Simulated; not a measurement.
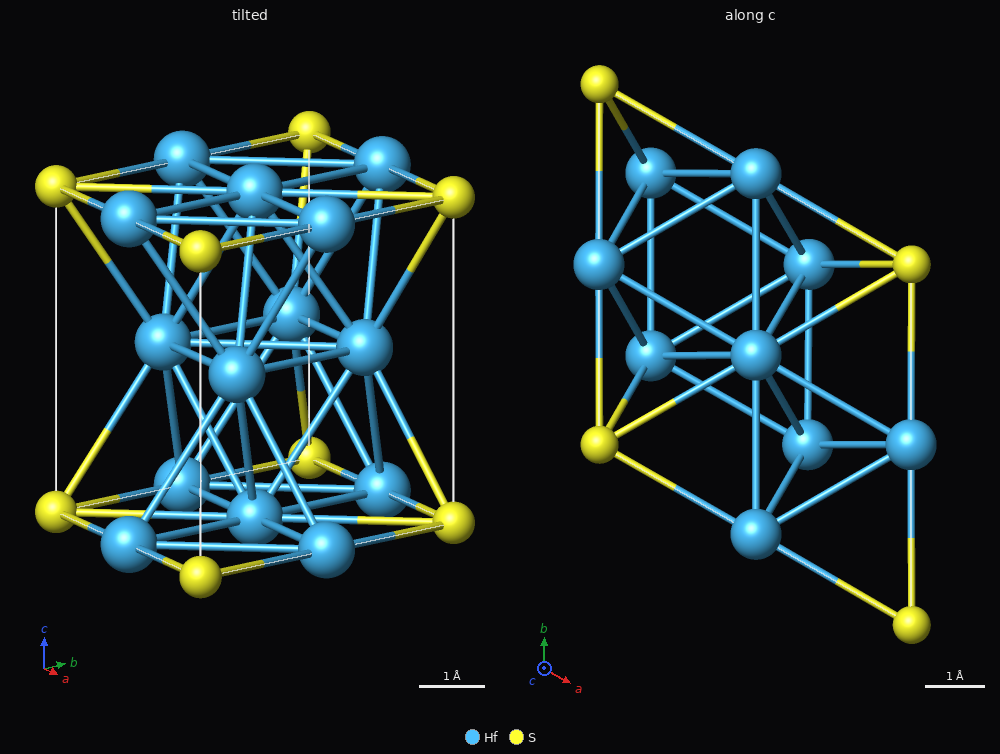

We look at a ball-and-stick model of the crystal slightly off an axis and along the c axis. The frame is the conventional unit cell; atoms at its boundary are shown with their periodic copies. Cell: a = 6.20 Å, b = 6.20 Å, c = 5.09 Å, α = 90.00°, β = 90.00°, γ = 120.00°.

The model was built from a structure type filled with these elements by a generator (whether the compound takes this form wasn't checked). Earlier steps of the study, as a rule a relaxation of our own, may have changed the cell and positions, so they can lie some per cent off the listed ones. An electronic-structure calculation with the program was run on it.

Q: Characterise what is shown.

A: The structure is one of Hf7S. The lattice is primitive hexagonal and the space group P-6m2 (No. 187). The cell comprises 1 formula unit: 7 Hf, 1 S. S is coordinated by twelve Hf in an anticuboctahedral arrangement at about 3.1 Å. Hf takes three kinds of site: 3j with ten Hf and two S in an anticuboctahedral arrangement (about 3.1 Å to Hf, 3.1 Å to S); 3k with ten Hf and two S in an anticuboctahedral arrangement (about 3.1 Å to Hf, 3.1 Å to S); 1f with twelve Hf in an anticuboctahedral arrangement at about 3.1 Å. The bonds build a three-dimensional framework.

Computational set-up: DFT PBE, scalar-relativistic, plane waves, PAW, cutoff 420 eV, Brillouin-zone sampling on a 6×6×8 mesh, Gaussian smearing of 0.1 eV, no spin polarisation.

Q: Is it conducting or gapped at this level?

A: No gap: in this calculation bands cross the Fermi level.

Q: List the Bader charges.

A: Hf -0.03 to +0.25 e; S -1.27 e.

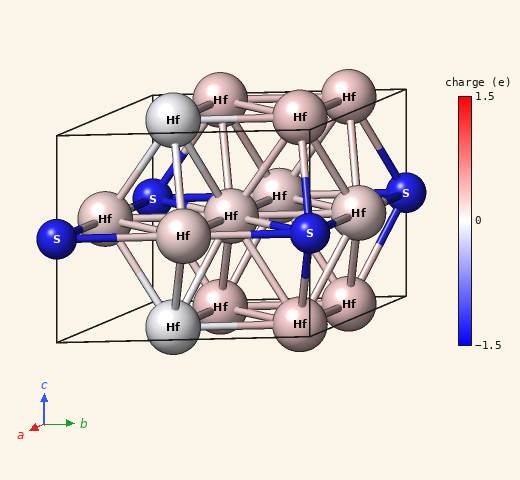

The atoms coloured by those charges. The run's cell of 8 atoms is drawn, so axes and origin can differ from the first picture.

Q: Has the structure come to rest?

A: Yes. All forces vanish to within 0.01 eV/Å. The pressure is 0.0 GPa, close to zero.

Cost: the PBE single point behind this (8 atoms in its input) needed 2.5 min of wall time on one thread of AMD EPYC 9R45 (Zen 5), with a peak memory of 1.5 GiB. Command: `dft run input.yaml --threads 1 --pin off --max-ram 2560MiB --backend cpu --events-out ev --progress --plain --runs-dir out`. The host was shared, and the program was a development build.
